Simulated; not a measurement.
Se

```cif
data_structure
_symmetry_space_group_name_H-M 'P 1'
_symmetry_Int_Tables_number 1
_cell_length_a 4.3405
_cell_length_b 4.3405
_cell_length_c 4.3405
_cell_angle_alpha 90.000
_cell_angle_beta 90.000
_cell_angle_gamma 90.000
_cell_volume 81.77
loop_
_atom_site_label
_atom_site_type_symbol
_atom_site_fract_x
_atom_site_fract_y
_atom_site_fract_z
_atom_site_occupancy
Se1 Se 0.00000 0.00000 0.00000 1
Se2 Se 0.50000 0.50000 0.00000 1
Se3 Se 0.50000 0.00000 0.50000 1
Se4 Se 0.00000 0.50000 0.50000 1
```

Space group Fm-3m; set up as Se, fcc; a generated structure, not necessarily the stable one.

Level of theory: DFT, r2SCAN, plane waves (500 eV) with PAW, fully relativistic with spin-orbit coupling.

The density is the valence pseudo-density of a PAW calculation; it isn't the true density close to the nuclei.

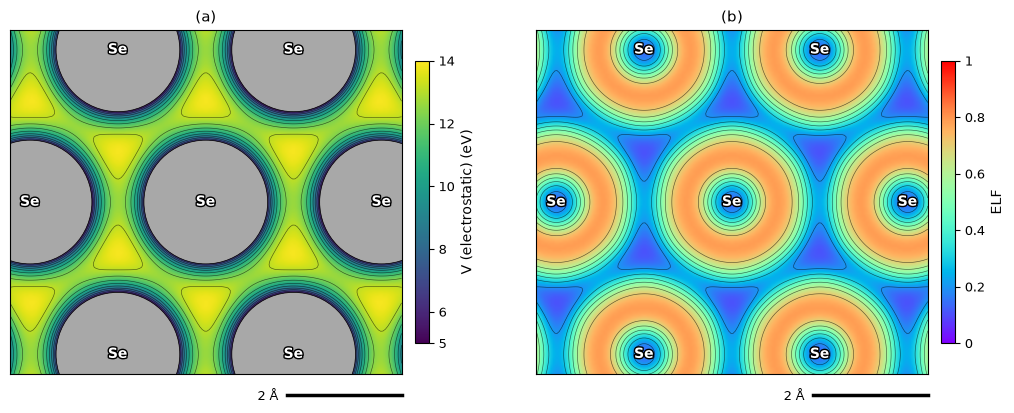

Figure 1. (a) electrostatic potential energy of an electron; (b) electron localisation function on the (111) plane of the conventional cell. Grey discs cover the atomic cores in the potential map.

Q: Interpret the plot.

A: The section cuts through Se sites. Se–Se (3.07 Å): the ELF is about 0.25 at the midpoint. Outside the cores the potential energy rises away from the atoms and is highest about 1.8 Å from the nearest atoms; its zero is arbitrary.

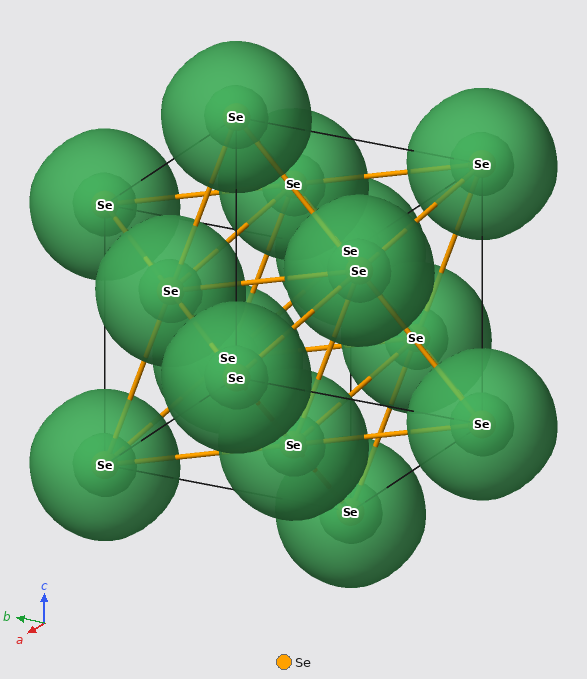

Figure 2. Isosurface of the electron localisation function at 0.6 (green), seen at an oblique angle. Core shells and regions of very low density are left out. Sticks mark near contacts.

Q: Identify the bonds, lone pairs and shells in this picture.

A: The surface consists of four regions wrapped around Se (the valence shell of each), counted in one cell of 4 atoms. Any copies at cell faces, edges or corners count once.

Q: Metal or insulator at this level of theory?

A: It has no gap at the Fermi level at this level of theory.

The run behind this needed 22 s on one thread of Intel Xeon Platinum 8259CL (Skylake/Cascade Lake). Command: `dft run input.yaml --threads 1 --pin off --max-ram 3584MiB --backend cpu --events-out ev --progress --plain --runs-dir out`. The host was shared, so the time is rough. The program was a development build.
